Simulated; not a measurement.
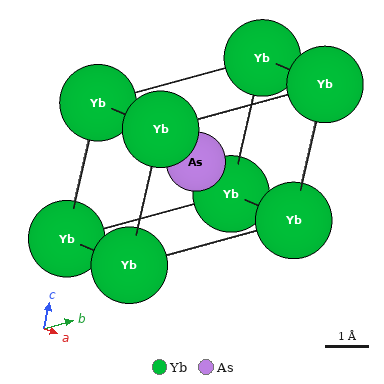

The image is a spheres-only drawing of a crystal, viewed slightly off an axis. The frame is the simulation cell; atoms at its boundary are shown with their periodic copies.

Here is the input:
```yaml
crystal:
  lattice:
    - [0.0, 2.9029298191, 2.9029298191]
    - [2.9029298191, 0.0, 2.9029298191]
    - [2.9029298191, 2.9029298191, 0.0]
  atoms:
    - { symbol: Yb, position: [0.0, 0.0, 0.0] }
    - { symbol: As, position: [0.5, 0.5, 0.5] }
basis:
  ecutwfc: 420
kpoints:
  mp_grid: { grid: [16, 16, 16] }
  band_path:
    path:
      - [[0.0, 0.0, 0.0], [0.5, 0.0, 0.5], [0.625, 0.25, 0.625]]
      - [[0.375, 0.375, 0.75], [0.0, 0.0, 0.0], [0.5, 0.5, 0.5], [0.5, 0.25, 0.75], [0.5, 0.0, 0.5]]
    npoints: 14
hamiltonian:
  xc: pbesol
scf:
  occupations: { method: gaussian, width: 0.1 }
  n_extra_bands: 6
output:
  forces: true
  stress: true
  eigenvalues: true
  populations: true
  dos: { projected: true, de: 0.02, nscf_kmesh: { grid: [20, 20, 20] } }
  bader: true
  write_density: true
  write_potential: true
  elf: true
  volumetric_format: npy
```
Run as:
```sh
dft run input.yaml --threads 1 --pin off --max-ram 2560MiB --backend cpu --events-out ev --progress --plain --runs-dir out
```

The numbers come from DFT PBEsol, scalar-relativistic, plane waves, PAW, using an energy cutoff of 420 eV, 16×16×16 k-mesh, Gaussian smearing of 0.1 eV, no spin polarisation (a spin-restricted run, not always the ground state).

Question: State the Bader charges by element.

Answer: Yb +1.44 e; As -1.44 e.

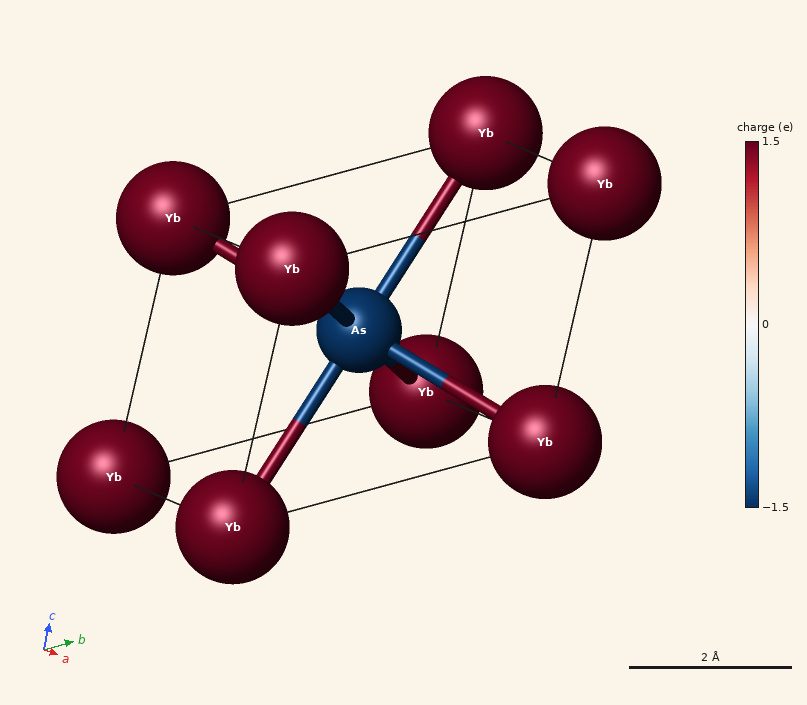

The atoms coloured by those charges.

Provenance: a random cell made by a generator, so it need not be a real form of the compound. Earlier steps of the study may have refined or changed the cell and positions. A calculation with the program used it as input.

Run time: the PBEsol single point behind this (2 atoms in its input) took 34 s (wall time) on one thread of Arm Neoverse V1, with a peak memory of 0.48 GiB. The host was shared, and the program was a development build.
